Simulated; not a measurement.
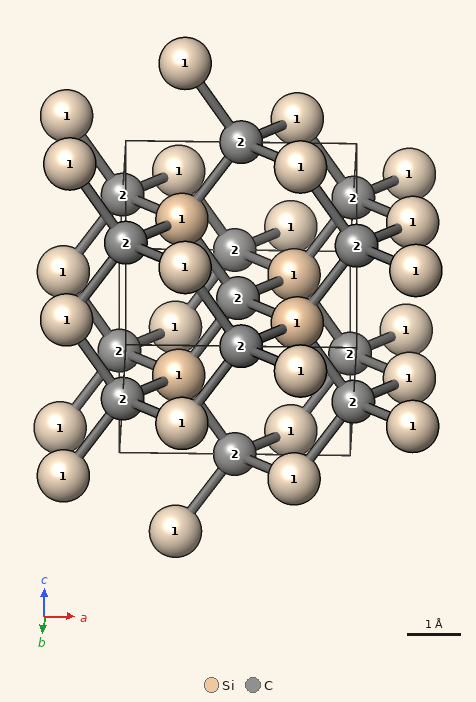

Fig. 1: The starting structure (ball-and-stick view of the cell 4 times as large as that of the calculation, set on its symmetry axes, seen at an oblique angle; neighbours outside the cell are drawn fainter; atoms are numbered from 1 in the order of the input).

Geometry relaxation, with input and output: SiC

- system: SiC (F-43m, 2 atoms in the cell)
- method: DFT PBE, scalar-relativistic, plane waves, PAW, no spin polarisation

The structure was made by swapping elements on the sites of another compound; it need not be a known phase. It belongs to a series of runs on one base structure; here: the structure that the rattled CuAu (L1_0) type (P4/mmm, No. 123) fell into. Figures and captions count atoms from 1; the log counts them from 0 in places.

**Output**
```
Engine: dft, x86_64-unknown-linux-gnu
Pseudopotentials: kind: paw
Pseudopotential: Si, paw, valence charge 4, recommended cutoff 420 eV (normal), Si.paw
Pseudopotential: C, paw, valence charge 4, recommended cutoff 420 eV (normal), C.paw
Functional definition: PBE
  parameter kappa = 0.804
  parameter beta = 0.06672455060314922
  exchange = pbe_x(kappa = kappa, mu = beta*pi^2/3)
  correlation = pbe_c(beta = beta)
Crystal: 2 atoms, lattice volume = 21.002 Å³
Basis set: ecut = 420 eV, 411 PW (Γ), exchange–correlation on 48×48×48 points (8 copies of the dense FFT grid, shifted against one another)
Bands: 8, of which v1, the nominal top of the filled ones, is band 4 counted from 1 (3 counted from 0)
Symmetry: 24 space group operations
Space group: F-43m (ITA 216), of the structure as read, at distance tolerance 2.8e-5 Å
k-points: 47 of 1000 (time reversal used)
Non-local potential: Si, projectors of the file, l = 0: 2, l = 1: 2, l = 2: 2
Non-local potential: C, projectors of the file, l = 0: 2, l = 1: 2, l = 2: 1
PAW form: soft (Blöchl's): semilocal exchange-correlation on the pseudo side does not see the compensation charge
PAW one-centre angular grid: Si, 110 points (default); XC on 64 Gauss nodes
PAW one-centre angular grid: C, 110 points (default); XC on 64 Gauss nodes
Initial density: superposition of atomic densities (neutral atoms: chi_scale 0, normalization atom), corrected by the library's trained network
Initial wavefunctions: pseudopotential atomic-orbital guess
Functional: x = pbe(κ = 0.804, μ = 0.2195149727645171), c = pbe(β = 0.06672455060314922)
SCF iter   1: F=—  HF=-887.160191 eV  |F-HF|=—  |Δ(HF+E_count)|=         —  Δρ=2.39e-3  dr2=1.28e-3  ethr=1.77e-3  ⟨swp⟩=6.1  Hψ=3160  notcnv=0
preconditioner: auto → none  [insulator: Δε(μ)=1.348 eV  Ē_g=13.903 eV  σ=0.020 eV  W_gap=1.00  n_scr=0 (ndim 8)  ℏωp=22.9 eV  f_vac=0.000  D(μ)=0.00/eV (n_scr^D=0)  ε∞_Penn≈3.7]
SCF iter   2: F=—  HF=-887.160122 eV  |F-HF|=—  |Δ(HF+E_count)|=   6.98e-5  Δρ=8.92e-4  dr2=1.12e-4  ethr=1.60e-5  ⟨swp⟩=2.6  Hψ=1067  notcnv=0
SCF iter   3: F=—  HF=-887.160125 eV  |F-HF|=—  |Δ(HF+E_count)|=   3.05e-6  Δρ=3.64e-4  dr2=7.21e-6  ethr=1.40e-6  ⟨swp⟩=2.6  Hψ=556  notcnv=0
SCF iter   4: F=—  HF=-887.160154 eV  |F-HF|=—  |Δ(HF+E_count)|=   2.92e-5  Δρ=4.20e-5  dr2=3.26e-7  ethr=9.01e-8  ⟨swp⟩=2.2  Hψ=547  notcnv=0
iter 5 did not close the SCF: its close was put off for the readings that it lacked (scf_convergence_deferred on its scf_iter line)
SCF iter   5: F=-887.160154 eV  HF=-887.160154 eV  |F-HF|=2.00e-9  |Δ(HF+E_count)|=   1.67e-7  Δρ=3.03e-6  dr2=8.38e-10  ethr=4.07e-9  ⟨swp⟩=2.2  Hψ=554  notcnv=0
SCF iter   6: F=-887.160154 eV  HF=-887.160154 eV  |F-HF|=2.49e-11  |Δ(HF+E_count)|=   2.16e-9  Δρ=3.61e-7  dr2=1.73e-11  ethr=1.05e-11  ⟨swp⟩=4.6  Hψ=1692  notcnv=0
SCF 1 converged in 6 iterations: F = -887.160154 eV  dr2 = 1.73e-11
  greatest PAW one-centre occupation: 0.643 electrons in one spin orbital (limit 2), on the C atom at site 1 (counted from 0), in its partial waves of l = 0
relax step   1: F+E_penalty+E_count = -887.16015397 eV  Δ(F+E_penalty+E_count) = +0.000e0 eV  max|allowed force component| = 3.886e-16 eV/Å  Δτ_max = 0.0000 Å  P = +0.014 GPa  Ω = 21.002 Å³  (6 SCF iters, accepted)
Initial density: handed on by an earlier stage of this run
Initial wavefunctions: pseudopotential atomic-orbital guess (no wavefunctions were taken with the density)
iter 1 solved again at ethr=1.08e-7 eV; its pass at ethr=3.10e-3 eV (dr2=8.61e-6 eV) is discarded
SCF iter   1: F=—  HF=-887.160151 eV  |F-HF|=—  |Δ(HF+E_count)|=         —  Δρ=8.56e-7  dr2=8.51e-11  ethr=1.08e-7  ⟨swp⟩=3.0  Hψ=4196  notcnv=0
eigensolver tolerance schedule: the retry pair's looser diagonalisation over-reported the residual by 101197.64 of it (diagonalisation noise at an unbounded share of the residual, at the tolerance the schedule requests for it); recorded, not acted on — ethr = c·dr2/N_el stays at c = 1.0e-1
preconditioner: auto → none  [insulator: Δε(μ)=1.373 eV  Ē_g=13.910 eV  σ=0.020 eV  W_gap=1.00  n_scr=0 (ndim 8)  ℏωp=22.9 eV  f_vac=0.000  D(μ)=0.00/eV (n_scr^D=0)  ε∞_Penn≈3.7]
SCF iter   2: F=—  HF=-887.160154 eV  |F-HF|=—  |Δ(HF+E_count)|=   2.97e-6  Δρ=7.77e-7  dr2=1.08e-10  ethr=1.06e-12  ⟨swp⟩=3.2  Hψ=741  notcnv=0
SCF iter   3: F=—  HF=-887.160154 eV  |F-HF|=—  |Δ(HF+E_count)|=  1.99e-11  Δρ=4.26e-7  dr2=2.43e-11  ethr=1.06e-12  ⟨swp⟩=2.0  Hψ=490  notcnv=0
SCF iter   4: F=-887.160154 eV  HF=-887.160154 eV  |F-HF|=1.82e-12  |Δ(HF+E_count)|=  2.84e-12  Δρ=1.99e-7  dr2=5.11e-12  ethr=1.00e-12  ⟨swp⟩=5.0  Hψ=1289  notcnv=0
SCF 2 converged in 4 iterations: F = -887.160154 eV  dr2 = 5.11e-12
relax step   2: F+E_penalty+E_count = -887.16015397 eV  Δ(F+E_penalty+E_count) = -5.798e-12 eV  max|allowed force component| = 3.886e-16 eV/Å  Δτ_max = 0.0000 Å  P = +0.014 GPa  Ω = 21.002 Å³  stress off target by 1.39e-2 GPa  SCF on the basis re-selected at this cell (its energy is not comparable with the rows above)  (4 SCF iters)
```

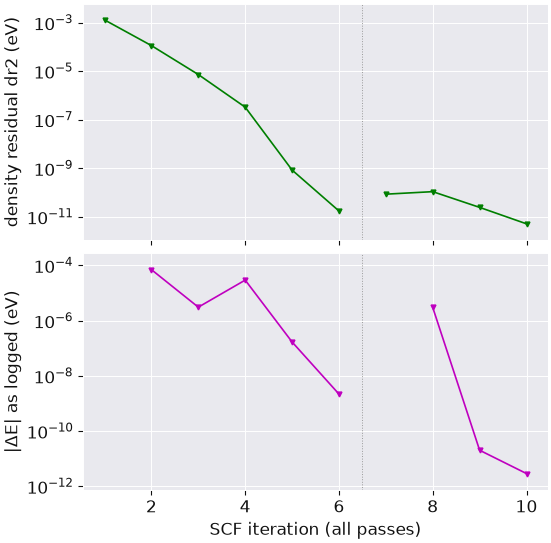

Fig. 2: Convergence of the self-consistent field: density residual dr2 and size of the energy change against the SCF iteration. The dotted lines part the SCF passes of the relaxation: geometry steps, rejected trials and re-solves on a re-selected basis. The passes take 6 and 4 iterations.

```
basis re-selected at this cell: Δ(F+E_penalty+E_count) = -5.798e-12 eV, ΔP = +0.000 GPa vs the last step (what re-selecting the basis moved, of the pressure what is left beyond the Pulay correction that the steps carried, after the strain that the cell walked since its last selection, with what the two solves' SCF thresholds leave and, on support functions, any second-order correction that the steps lacked; it is no measure of the basis error at this ecutwfc). This SCF's stress stands 1.39e-2 GPa from its target on what of the cell is left free (relax.cell.stress_tol is 5.00e-2 GPa) and its largest allowed force component is 3.89e-16 eV/Å (relax.f_tol is 1.00e-2 eV/Å): within both
SCF converged after 4 iterations
Free energy (F): -887.160154 eV
Harris-Foulkes:  -887.160154 eV  (|F-HF|=1.82e-12)
Internal energy: -887.160154 eV  (E = F + TS)
E sigma→0 (E₀):  -887.160154 eV
Fermi energy:    9.979924 eV
--- Per-component energies (eV) ---
  E_band       = 27.512826
  E_kinetic    = 134.920980
  E_local      = -105.314760  (includes V_loc(G=0)·N_el)
  E_nonlocal   = 51.665121
  E_hartree    = 32.203818
  E_xc         = -105.237930
  E_vxc        = -109.024421  (∫ρ·V_xc dr)
  E_paw        = -612.021738  (= ΣΔE_a)
  E_vpaw       = -9.141730  (= ΣTr[D̂ρ^β])
  E_aug_tail   = 0.000011  (compensation charges beyond the density's cutoff)
  E_ewald      = -283.375655
  E_smearing   = -0.000000  (= −TS)
  E_closure    = -0.000000  (closes the sum)
  Σ components = -887.160154   (vs F -887.160154, Δ=0.00e0)
--- Forces (eV/Å), atoms counted from 1 ---
  atom   1  Si     0.00000000    -0.00000000     0.00000000
  atom   2  C     -0.00000000     0.00000000     0.00000000
  max |Σ_I F_I| component: 1.85e-16 eV/Å
--- Stress (GPa, compression-positive) ---
        0.013884       0.000000      -0.000000
        0.000000       0.013884       0.000000
       -0.000000       0.000000       0.013884
  P = ⅓ Tr σ = 0.0139 GPa (0.139 kbar)
--- Band table (eV; the first three rows and the last of 47) ---
  k-point 0: bands = ["-5.9941", "9.2935", "9.2935", "9.2935", "15.3339", "16.5007", "16.5007", "16.5007"]
  k-point 1: bands = ["-5.8010", "8.2866", "9.1603", "9.1603", "15.6221", "16.7413", "16.7413", "16.7507"]
  k-point 2: bands = ["-5.2305", "6.1809", "8.8544", "8.8544", "15.3587", "17.1026", "17.1026", "17.9293"]
  k-point 46: bands = ["-0.8451", "2.1842", "4.5602", "4.7772", "13.9585", "17.2501", "19.1956", "20.3631"]
--- Relaxed structure (1 steps of the walk, 1 accepted, 1 SCFs on fresh bases) ---
  F+E_penalty+E_count = -887.16015397 eV   max|allowed force component| = 3.886e-16 eV/Å   (the final SCF, on the basis selected at the relaxed cell)
  cell:  # Å, volume = 21.0020 Å³
    - [0.0, 2.1898276897, 2.1898276897]
    - [2.1898276897, 0.0, 2.1898276897]
    - [2.1898276897, 2.1898276897, 0.0]
  atoms:
    - { symbol: Si, position: [0.25, 0.25, 0.25] }
    - { symbol: C, position: [0.5, 0.5, 0.5] }
```

**Trajectory as extended XYZ (Å, eV, eV/Å), 2 frames, from step=1 to step=2**
```
2
Lattice="0.0000 2.1898 2.1898 2.1898 0.0000 2.1898 2.1898 2.1898 0.0000" Properties=species:S:1:pos:R:3:forces:R:3 step=1 energy=-887.16015 pressure_GPa=0.01
Si    1.0949    1.0949    1.0949    0.0000   0.0000   0.0000
C     2.1898    2.1898    2.1898    0.0000   0.0000   0.0000
2
Lattice="0.0000 2.1898 2.1898 2.1898 0.0000 2.1898 2.1898 2.1898 0.0000" Properties=species:S:1:pos:R:3:forces:R:3 step=2 energy=-887.16015 pressure_GPa=0.01
Si    1.0949    1.0949    1.0949    0.0000   0.0000   0.0000
C     2.1898    2.1898    2.1898    0.0000   0.0000   0.0000
```

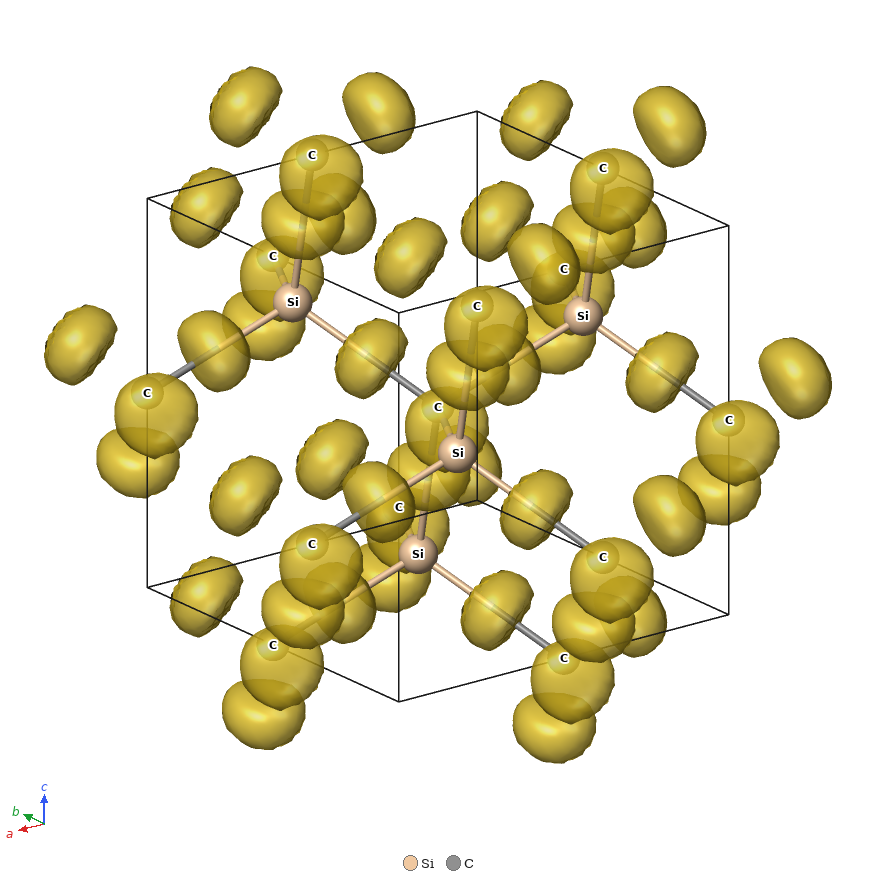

Fig. 3: Isosurface of the ELF at 0.85 (yellow), seen at an oblique angle. Core shells and regions of very low density are left out. Sticks mark near contacts. The outline is the cell set on symmetry axes. Along the contacts the grid gives the following. Si–C (1.90 Å): the ELF peaks at about 0.95 between the atoms (localised, shared-pair bonding). The plotted fields are those of the smooth pseudo-waves, so they aren't physical inside the PAW spheres.

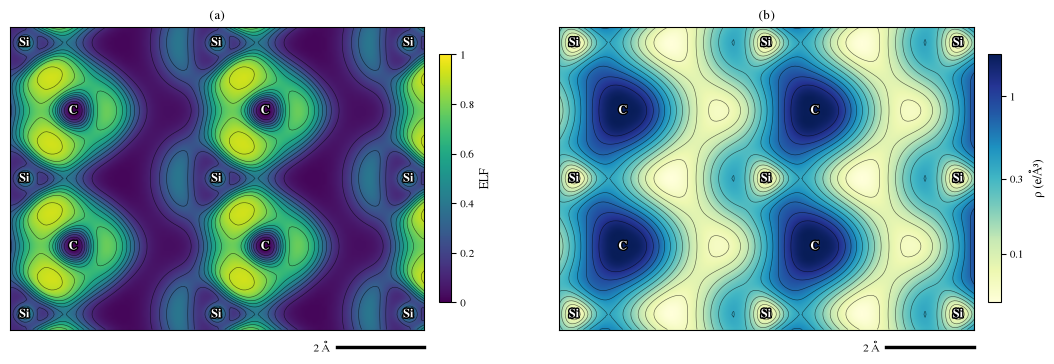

Fig. 4: (a) ELF; (b) valence charge density (pseudo) on the (101) plane of the conventional cell. Atoms in the plane: Si and C. Si–C (1.90 Å): ρ at the midpoint is about 0.87 e/Å³; the ELF peaks at about 0.95 between the atoms (a shared electron pair). Away from the nuclei the density in this plane falls to 0.05 e/Å³ at its lowest.

The run was set up as follows.

**Input**
```yaml
crystal:
  lattice:
    - [0.0, 2.1898276897, 2.1898276897]
    - [2.1898276897, 0.0, 2.1898276897]
    - [2.1898276897, 2.1898276897, 0.0]
  atoms:
    - { symbol: Si, position: [0.25, 0.25, 0.25] }
    - { symbol: C, position: [0.5, 0.5, 0.5] }
basis:
  ecutwfc: 420
kpoints:
  mp_grid: { grid: [10, 10, 10] }
hamiltonian:
  xc: pbe
scf:
  occupations: { method: gaussian, width: 0.02 }
output:
  forces: true
  stress: true
  eigenvalues: true
  write_density: true
  write_potential: true
  elf: true
  volumetric_format: npy
relax:
  adjacent_minimum: "off"
  f_tol: 0.01
  max_steps: 80
  cell: { stress_tol: 0.05 }
```

Command:
```bash
dft run input.yaml --threads 1 --pin off --max-ram 2560MiB --backend cpu --events-out ev --progress --plain --runs-dir out
```

**Summary**

| quantity | value |
| --- | --- |
| outcome | converged |
| space group (tolerance 0.01 Å) | F-43m (216) |
| electrons treated | 8 |
| free energy | −887.1602 eV |
| Fermi energy | 9.980 eV |
| gap on the k-point mesh | 1.37 eV |
| pressure | 0.01 GPa |
| final volume | 21.00 Å³ |
| largest force (length of the vector) at the end | under 0.001 eV/Å |
| final cell | a = 3.097 Å, b = 3.097 Å, c = 3.097 Å, α = 60.00°, β = 60.00°, γ = 60.00° |
| hardware | 1 thread of AMD EPYC (Zen 3), 192 GiB of memory available, shared host |
| wall time | 5.7 s |
| peak memory | 0.34 GiB |
